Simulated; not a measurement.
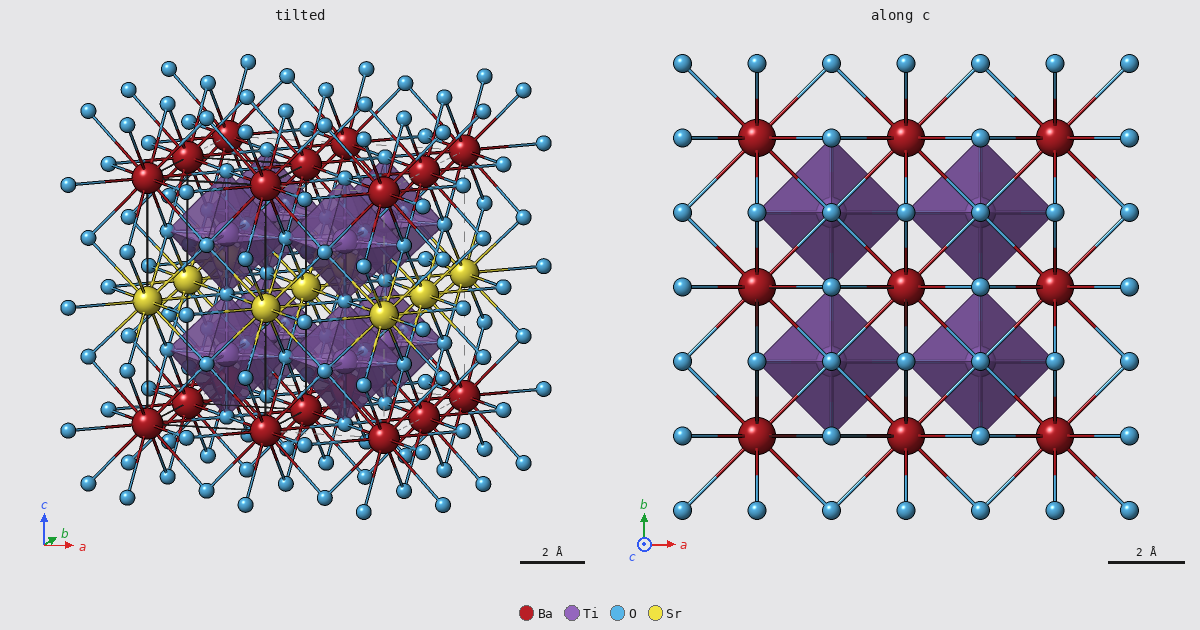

Figure: polyhedral view slightly off an axis and along the c axis. Solid lines give the conventional unit cell, repeated here 2×2×1 times. Some atoms of the next cells are drawn as well.

BaSrTi2O6, space group P4/mmm (No. 123), a = 3.95 Å, b = 3.95 Å, c = 7.90 Å, α = 90.00°, β = 90.00°, γ = 90.00°.

Setup: difference of finished runs, DFT, PBE0, plane waves, PAW; wavefunction cutoff 420 eV.

Question: Classify it as metallic or gapped, with the value.

Answer: An insulator at this level, with a gap of 4.00 eV.

It goes back to a structure type filled with these elements by a generator (whether the compound takes this form wasn't checked). Earlier steps of the study may have refined or changed the cell and positions. A calculation with the program used it as input.
